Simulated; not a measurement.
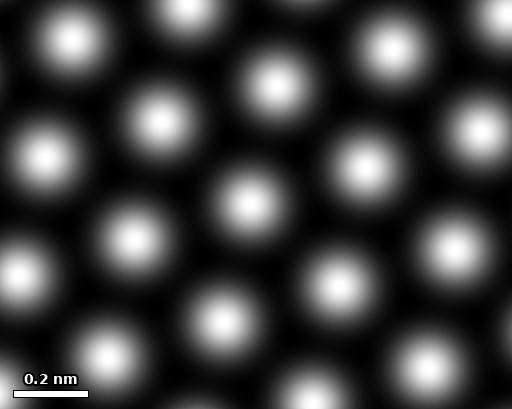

iDPC-like image of Pr (Im-3m, No. 229) along [111]. Simulated as the projected potential of neutral atoms (B = 0.8 Å²) blurred by a 1.30 Å probe, the thin-sample limit of integrated differential phase contrast. Model: the input geometry of an electronic-structure calculation (not necessarily at equilibrium); the starting structure was generated, so it need not be a known form of this composition.

What can be read from this image?

Answer. The columns repeat on a hexagonal net with a repeat of 3.31 Å (plane group p6mm). All columns are alike (Pr). The shortest distance between visible columns is 3.31 Å in projection. Along the beam the structure repeats every 3.51 Å (by the cell; the image doesn't show it).

The PBE single point with spin-orbit coupling behind this took 2.2 min of wall time on 4 threads (processor not recorded). The program was a development build.
